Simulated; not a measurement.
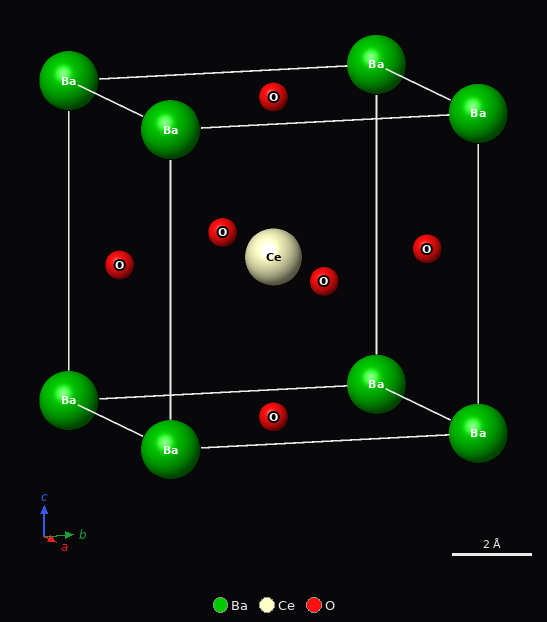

Figure 1. The structure (ball-and-stick view of the cell of the calculation, seen slightly off an axis). An atom can appear more than once, as a periodic image.

Single-point calculation, with input and output: BaCeO3

System: BaCeO3 (Pm-3m, 5 atoms in the cell).
Method: DFT, PBE, plane waves, PAW.

The structure was built on a prototype by a generator; it need not be a known phase. The run did not end well.

The input
```yaml
crystal:
  lattice:
    - [8.27132684, 0.0, 0.0]
    - [0.0, 8.27132684, 0.0]
    - [0.0, 0.0, 8.27132684]
  atoms:
    - { symbol: Ba, position: [0.0, 0.0, 0.0] }
    - { symbol: Ce, position: [0.5, 0.5, 0.5] }
    - { symbol: O, position: [0.0, 0.5, 0.5] }
    - { symbol: O, position: [0.5, 0.5, 0.0] }
    - { symbol: O, position: [0.5, 0.0, 0.5] }
basis:
  ecutwfc: 420
  ecutrho_ratio: 4
kpoints:
  mp_grid: { grid: [6, 6, 6] }
hamiltonian:
  xc: pbe
scf:
  occupations: { method: gaussian, width: 0.05 }
  max_iter: 100
output:
  forces: true
  stress: true
```

Hardware: 8 threads of Arm Neoverse V1, 24 GiB of memory available, shared host.

Launched with:
```bash
dft run input.yaml --threads 8 --pin off --max-ram 12288MiB --backend cpu --events-out ev --progress --plain --runs-dir out
```

The program's output
```
band count auto-derived: 30 (N_el = 40.0; filled up to band 20; 25 by the electrons, moments and atoms)
Engine: dft, aarch64-unknown-linux-gnu
Pseudopotentials: kind: paw
Pseudopotential: Ba, paw, valence charge 10, recommended cutoff 420 eV (normal), Ba.paw
Pseudopotential: Ce, paw, valence charge 12, recommended cutoff 420 eV (normal), Ce.paw
Pseudopotential: O, paw, valence charge 6, recommended cutoff 420 eV (normal), O.paw
Functional definition: PBE
  parameter kappa = 0.804
  parameter beta = 0.06672455060314922
  exchange = pbe_x(kappa = kappa, mu = beta*pi^2/3)
  correlation = pbe_c(beta = beta)
Crystal: 5 atoms, lattice volume = 565.882 Å³
Basis set: ecut = 420 eV, 11067 PW (Γ), exchange–correlation on 120×120×120 points (8 copies of the dense FFT grid, shifted against one another)
Bands: 30, of which v1, the nominal top of the filled ones, is band 20 counted from 1 (19 counted from 0)
Symmetry: 48 space group operations
Space group: Pm-3m (ITA 221), of the structure as read, at distance tolerance 8.3e-5 Å
k-points: 20 of 216
Non-local potential: Ba, projectors of the file, l = 0: 3, l = 1: 2, l = 2: 2, l = 3: 2
Non-local potential: Ce, projectors of the file, l = 0: 3, l = 1: 2, l = 2: 2, l = 3: 3
Non-local potential: O, projectors of the file, l = 0: 2, l = 1: 2, l = 2: 1
PAW form: soft (Blöchl's): semilocal exchange-correlation on the pseudo side does not see the compensation charge
PAW one-centre angular grid: Ba, 194 points (default); XC on 64 Gauss nodes
PAW one-centre angular grid: Ce, 590 points (default); XC on 64 Gauss nodes
PAW one-centre angular grid: O, 110 points (default); XC on 64 Gauss nodes
Initial density: superposition of atomic densities (neutral atoms: chi_scale 0, normalization atom), corrected by the library's trained network
Initial wavefunctions: pseudopotential atomic-orbital guess
Functional: x = pbe(κ = 0.804, μ = 0.2195149727645171), c = pbe(β = 0.06672455060314922)
SCF iter   1: F=—  HF=-14213.925879 eV  |F-HF|=—  |Δ(HF+E_count)|=         —  Δρ=7.10e-2  dr2=5.34e1  ethr=1.77e-3  ⟨swp⟩=5.8  Hψ=2429  notcnv=0
preconditioner: auto → Resta (q_TF=auto, 1.754 Å⁻¹)  ε∞=21.0  [insulator: Δε(μ)=1.188 eV  Ē_g=1.481 eV  σ=0.050 eV  W_gap=1.00  n_scr=56 (ndim 8)  ℏωp=6.6 eV  f_vac=0.414  D(μ)=0.00/eV (n_scr^D=0)  ε∞_Penn≈21.0]
SCF iter   2: F=—  HF=-14345.244148 eV  |F-HF|=—  |Δ(HF+E_count)|=    1.31e2  Δρ=4.94e-1  dr2=2.44e3  ethr=1.77e-3  ⟨swp⟩=4.2  Hψ=1764  notcnv=0  defer=124  recentre
preconditioner: auto → LDOS  [metal: Δε(μ)=0.002 eV  Ē_g=8.662 eV  σ=0.050 eV  W_gap=0.02  n_scr=56 (ndim 8)  ℏωp=7.6 eV  f_vac=0.448  D(μ)=102.99/eV (n_scr^D=1838)  β→1.0]
SCF iter   3: F=—  HF=-14212.162249 eV  |F-HF|=—  |Δ(HF+E_count)|=    1.33e2  Δρ=6.22e-2  dr2=4.08e1  ethr=1.77e-3  ⟨swp⟩=5.2  Hψ=2107  notcnv=0  defer=5
SCF iter   4: F=—  HF=-14210.279605 eV  |F-HF|=—  |Δ(HF+E_count)|=    1.88e0  Δρ=2.17e-1  dr2=4.47e2  ethr=1.77e-3  ⟨swp⟩=4.8  Hψ=1413  notcnv=0  defer=58  recentre
SCF iter   5: F=—  HF=-14212.267174 eV  |F-HF|=—  |Δ(HF+E_count)|=    1.99e0  Δρ=6.56e-2  dr2=4.19e1  ethr=1.77e-3  ⟨swp⟩=5.7  Hψ=1639  notcnv=0  defer=1
SCF iter   6: F=—  HF=-14212.650509 eV  |F-HF|=—  |Δ(HF+E_count)|=   3.83e-1  Δρ=5.70e-2  dr2=3.06e1  ethr=1.77e-3  ⟨swp⟩=11.6  Hψ=3500  notcnv=0  defer=105
SCF iter   7: F=—  HF=-14212.041168 eV  |F-HF|=—  |Δ(HF+E_count)|=   6.09e-1  Δρ=6.37e-2  dr2=3.95e1  ethr=1.77e-3  ⟨swp⟩=7.3  Hψ=1572  notcnv=0  defer=75
SCF iter   8: F=—  HF=-14212.481455 eV  |F-HF|=—  |Δ(HF+E_count)|=   4.40e-1  Δρ=8.34e-2  dr2=1.30e2  ethr=1.77e-3  ⟨swp⟩=7.7  Hψ=2167  notcnv=1  defer=102  recentre
SCF iter   9: F=—  HF=-14213.009108 eV  |F-HF|=—  |Δ(HF+E_count)|=   5.28e-1  Δρ=1.20e-1  dr2=2.83e2  ethr=1.77e-3  ⟨swp⟩=4.4  Hψ=1437  notcnv=0  defer=56
SCF iter  10: F=—  HF=-14211.449649 eV  |F-HF|=—  |Δ(HF+E_count)|=    1.56e0  Δρ=5.81e-2  dr2=3.25e1  ethr=1.77e-3  ⟨swp⟩=4.3  Hψ=1268  notcnv=0  defer=44
SCF iter  11: F=—  HF=-14211.989832 eV  |F-HF|=—  |Δ(HF+E_count)|=   5.40e-1  Δρ=8.60e-2  dr2=1.41e2  ethr=1.77e-3  ⟨swp⟩=3.7  Hψ=1262  notcnv=0  defer=61  recentre
SCF iter  12: F=—  HF=-14210.043707 eV  |F-HF|=—  |Δ(HF+E_count)|=    1.95e0  Δρ=4.75e-2  dr2=2.14e1  ethr=1.77e-3  ⟨swp⟩=3.7  Hψ=1003  notcnv=0  defer=43
SCF iter  13: F=—  HF=-14225.405681 eV  |F-HF|=—  |Δ(HF+E_count)|=    1.54e1  Δρ=4.28e-1  dr2=1.70e3  ethr=1.77e-3  ⟨swp⟩=7.3  Hψ=2801  notcnv=0  defer=59  recentre
SCF iter  14: F=—  HF=-14210.757445 eV  |F-HF|=—  |Δ(HF+E_count)|=    1.46e1  Δρ=4.94e-2  dr2=2.92e1  ethr=1.77e-3  ⟨swp⟩=6.7  Hψ=2652  notcnv=0  defer=25
SCF iter  15: F=—  HF=-14210.780357 eV  |F-HF|=—  |Δ(HF+E_count)|=   2.29e-2  Δρ=5.24e-2  dr2=2.63e1  ethr=1.77e-3  ⟨swp⟩=2.8  Hψ=822  notcnv=0  defer=19
SCF iter  16: F=—  HF=-14211.283014 eV  |F-HF|=—  |Δ(HF+E_count)|=   5.03e-1  Δρ=5.42e-2  dr2=2.84e1  ethr=1.77e-3  ⟨swp⟩=3.3  Hψ=961  notcnv=0  defer=35
SCF iter  17: F=—  HF=-14211.131038 eV  |F-HF|=—  |Δ(HF+E_count)|=   1.52e-1  Δρ=5.23e-2  dr2=2.66e1  ethr=1.77e-3  ⟨swp⟩=1.6  Hψ=657  notcnv=0  defer=45
SCF iter  18: F=—  HF=-14211.144373 eV  |F-HF|=—  |Δ(HF+E_count)|=   1.33e-2  Δρ=5.25e-2  dr2=2.68e1  ethr=1.77e-3  ⟨swp⟩=1.4  Hψ=598  notcnv=0  defer=46
SCF iter  19: F=—  HF=-14211.385377 eV  |F-HF|=—  |Δ(HF+E_count)|=   2.41e-1  Δρ=5.28e-2  dr2=2.70e1  ethr=1.77e-3  ⟨swp⟩=2.0  Hψ=719  notcnv=0  defer=51
SCF iter  20: F=—  HF=-14211.881987 eV  |F-HF|=—  |Δ(HF+E_count)|=   4.97e-1  Δρ=5.52e-2  dr2=2.95e1  ethr=1.77e-3  ⟨swp⟩=1.6  Hψ=620  notcnv=0  defer=58
SCF iter  21: F=—  HF=-14211.922539 eV  |F-HF|=—  |Δ(HF+E_count)|=   4.06e-2  Δρ=5.51e-2  dr2=2.94e1  ethr=1.77e-3  ⟨swp⟩=1.2  Hψ=553  notcnv=0  defer=59
SCF iter  22: F=—  HF=-14211.635264 eV  |F-HF|=—  |Δ(HF+E_count)|=   2.87e-1  Δρ=5.40e-2  dr2=2.74e1  ethr=1.77e-3  ⟨swp⟩=1.6  Hψ=595  notcnv=0  defer=59
SCF iter  23: F=—  HF=-14212.057350 eV  |F-HF|=—  |Δ(HF+E_count)|=   4.22e-1  Δρ=6.27e-2  dr2=3.80e1  ethr=1.77e-3  ⟨swp⟩=2.9  Hψ=934  notcnv=0  defer=56
SCF iter  24: F=—  HF=-14210.213631 eV  |F-HF|=—  |Δ(HF+E_count)|=    1.84e0  Δρ=4.74e-2  dr2=2.55e1  ethr=1.77e-3  ⟨swp⟩=3.9  Hψ=1393  notcnv=0  defer=73
SCF iter  25: F=—  HF=-14244.973529 eV  |F-HF|=—  |Δ(HF+E_count)|=    3.48e1  Δρ=4.47e-1  dr2=1.75e3  ethr=1.77e-3  ⟨swp⟩=7.6  Hψ=3116  notcnv=0  defer=4  recentre
SCF iter  26: F=—  HF=-14211.249398 eV  |F-HF|=—  |Δ(HF+E_count)|=    3.37e1  Δρ=5.44e-2  dr2=2.70e1  ethr=1.77e-3  ⟨swp⟩=11.1  Hψ=3097  notcnv=1  defer=25
SCF iter  27: F=—  HF=-14211.221016 eV  |F-HF|=—  |Δ(HF+E_count)|=   2.84e-2  Δρ=5.35e-2  dr2=2.64e1  ethr=1.77e-3  ⟨swp⟩=2.1  Hψ=804  notcnv=0  defer=62
SCF iter  28: F=—  HF=-14210.669782 eV  |F-HF|=—  |Δ(HF+E_count)|=   5.51e-1  Δρ=5.16e-2  dr2=2.46e1  ethr=1.77e-3  ⟨swp⟩=1.1  Hψ=721  notcnv=0  defer=71
SCF iter  29: F=—  HF=-14211.336185 eV  |F-HF|=—  |Δ(HF+E_count)|=   6.66e-1  Δρ=5.43e-2  dr2=2.71e1  ethr=1.77e-3  ⟨swp⟩=1.6  Hψ=543  notcnv=0  defer=71
SCF iter  30: F=—  HF=-14211.320385 eV  |F-HF|=—  |Δ(HF+E_count)|=   1.58e-2  Δρ=5.39e-2  dr2=2.66e1  ethr=1.77e-3  ⟨swp⟩=1.4  Hψ=566  notcnv=0  defer=71
SCF iter  31: F=—  HF=-14210.976794 eV  |F-HF|=—  |Δ(HF+E_count)|=   3.44e-1  Δρ=5.31e-2  dr2=2.62e1  ethr=1.77e-3  ⟨swp⟩=1.6  Hψ=590  notcnv=0  defer=71
SCF iter  32: F=—  HF=-14211.197562 eV  |F-HF|=—  |Δ(HF+E_count)|=   2.21e-1  Δρ=5.44e-2  dr2=2.74e1  ethr=2.50e-6  ⟨swp⟩=56.6  Hψ=10416  notcnv=0
Mixer restart at iter 32: flushing history
iteration 32: the SCF's residuals had fallen too slowly under its mixing. It goes on by minimising its free energy, and can end on another state than longer mixing would; under `scf.algorithm: density_mixing` no SCF does so, but by `scf.convergence.dm_fallback`
SCF iter  33: F=—  HF=-14212.149697 eV  |F-HF|=—  |Δ(HF+E_count)|=   9.52e-1  Δρ=3.48e-1  dr2=1.10e3  ethr=2.50e-6  ⟨swp⟩=9.1  Hψ=10498  notcnv=0
SCF iter  34: F=—  HF=-14209.767239 eV  |F-HF|=—  |Δ(HF+E_count)|=    2.38e0  Δρ=4.85e-2  dr2=2.17e1  ethr=2.50e-6  ⟨swp⟩=17.8  Hψ=8360  notcnv=0
SCF iter  35: F=—  HF=-14209.539505 eV  |F-HF|=—  |Δ(HF+E_count)|=   2.28e-1  Δρ=1.68e-2  dr2=2.55e0  ethr=2.50e-6  ⟨swp⟩=12.2  Hψ=6726  notcnv=0
SCF iter  36: F=—  HF=-14209.527606 eV  |F-HF|=—  |Δ(HF+E_count)|=   1.19e-2  Δρ=2.44e-3  dr2=6.27e-2  ethr=2.50e-6  ⟨swp⟩=12.7  Hψ=5097  notcnv=0
SCF iter  37: F=—  HF=-14209.525886 eV  |F-HF|=—  |Δ(HF+E_count)|=   1.72e-3  Δρ=2.47e-4  dr2=7.56e-4  ethr=2.50e-6  ⟨swp⟩=9.2  Hψ=3846  notcnv=0
SCF iter  38: F=—  HF=-14209.525857 eV  |F-HF|=—  |Δ(HF+E_count)|=   2.91e-5  Δρ=2.74e-4  dr2=6.86e-4  ethr=1.89e-6  ⟨swp⟩=5.1  Hψ=3126  notcnv=0
SCF iter  39: F=—  HF=-14209.525855 eV  |F-HF|=—  |Δ(HF+E_count)|=   2.02e-6  Δρ=4.67e-5  dr2=1.79e-5  ethr=1.72e-6  ⟨swp⟩=3.0  Hψ=1781  notcnv=0
```

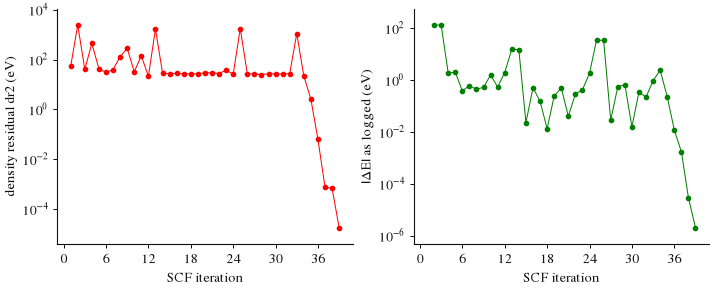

Figure 2. Convergence of the self-consistent field: density residual dr2 and size of the energy change against the SCF iteration. The run ended after 39 iterations.

Outcome

| quantity | value |
| --- | --- |
| outcome | stopped at the time limit |
| space group (tolerance 0.01 Å) | Pm-3m (221) |
| wall time | 60 s (CPU time 7.4 min) |
| peak memory | 1.8 GiB |

What went wrong

The input was spoiled on purpose: a lattice typed in bohr (`crystal.lattice`). Numbers in bohr are read as ångström, so the cell is 1.89 times too large and the atoms hardly bond. The run was cut off by its time limit, so the output is incomplete.
